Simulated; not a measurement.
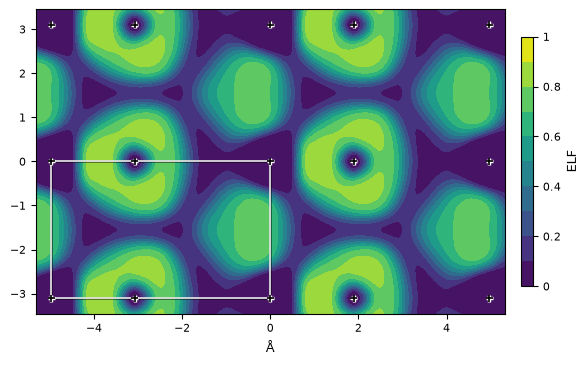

The ELF on a plane through atoms (crosses mark nuclei in the plane).

Method: DFT, r2SCAN+rVV10, plane waves, PAW.

Candidates:
A. AlN, a = 3.10 Å, b = 3.10 Å, c = 4.97 Å, α = 90.00°, β = 90.00°, γ = 120.00°. Space group P6₃mc; started from the wurtzite prototype, which need not be the ambient phase.
B. MoS2, a = 2.95 Å, b = 2.95 Å, c = 11.70 Å, α = 90.00°, β = 90.00°, γ = 90.00°. Space group I4/mmm; a structure from a database of computed crystals, not necessarily the ambient phase; started from the CrSi2-139 prototype, which need not be the ambient phase; computed without spin polarisation.
C. SnSe2, a = 6.78 Å, b = 6.78 Å, c = 6.78 Å, α = 90.00°, β = 90.00°, γ = 90.00°. Space group Fm-3m; a structure from a database of computed crystals, not necessarily the ambient phase; started from the CaF2-225 prototype, which need not be the ambient phase.

Which system is this?

Candidate A: AlN on the (11̄0) plane of the conventional cell, which holds Al and N. Al–N (1.90 Å): the ELF peaks at about 0.90 between the atoms (a shared but strongly polarised pair).

Wall time of the runs: r2SCAN+rVV10 single point (3 atoms), 6 s; r2SCAN+rVV10 relaxation (2 runs, 3 to 4 atoms), 13 to 40 s each. They ran on 2 threads of AMD EPYC 7R13 (Zen 3). The times give a sense of scale, and aren't a controlled comparison. The hosts were shared with other jobs. The program was a development build.
